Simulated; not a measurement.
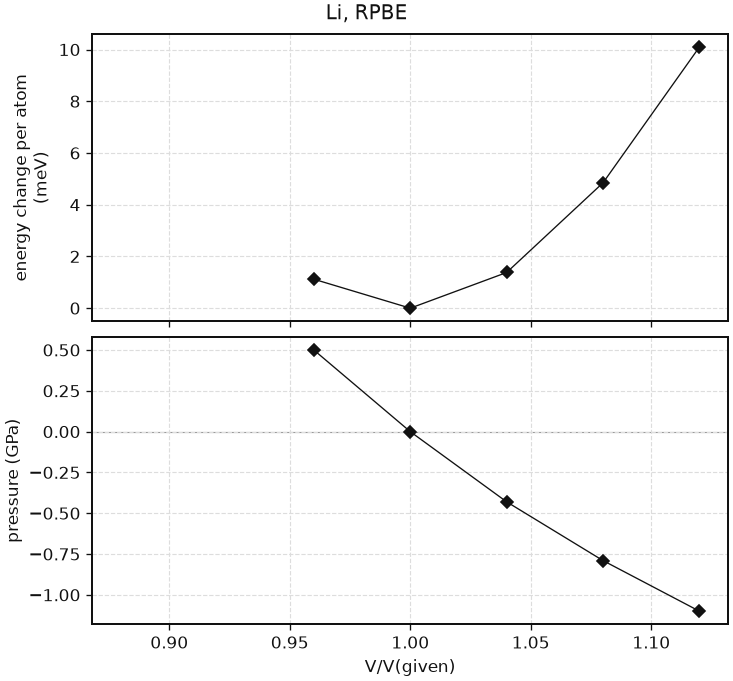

The plot gives the computed energy change per atom and pressure against V/V(given) for Li, space group Pm-3m (No. 221).

Starting cell:
```cif
data_structure
_symmetry_space_group_name_H-M 'P 1'
_symmetry_Int_Tables_number 1
_cell_length_a 2.7730
_cell_length_b 2.7730
_cell_length_c 2.7730
_cell_angle_alpha 90.000
_cell_angle_beta 90.000
_cell_angle_gamma 90.000
_cell_volume 21.32
loop_
_atom_site_label
_atom_site_type_symbol
_atom_site_fract_x
_atom_site_fract_y
_atom_site_fract_z
_atom_site_occupancy
Li1 Li 0.00000 0.00000 0.00000 1
```

Calculation: plane-wave DFT, scalar-relativistic PAW made under PBE with cores redone for the functional, no dispersion; the given relaxed cell is scaled uniformly, energy at zero smearing counts from the unscaled cell, pressure at the given Fermi-Dirac smearing is positive in compression. Level: RPBE, no spin polarisation.

wave cutoff 420 eV; smearing width 0.1 eV; k mesh 13×13×13.

V(given) is 21.32 Å³/atom.

The points at V/V(given) 0.88 and 0.92 are left out of the plot. What values does the calculation give there?

| V/V(given) | energy change per atom (meV) | pressure (GPa) |
| --- | --- | --- |
| 0.88 | 12.82 | 1.83 |
| 0.92 | 5.21 | 1.11 |

Timing: 7 timed runs behind this (RPBE equation of state) needed 0.3 to 0.48 s of wall time each (median 0.34 s), on 2 threads of Intel Xeon 6975P-C (Granite Rapids). The hosts were shared, so the times are rough. The program was a development build.
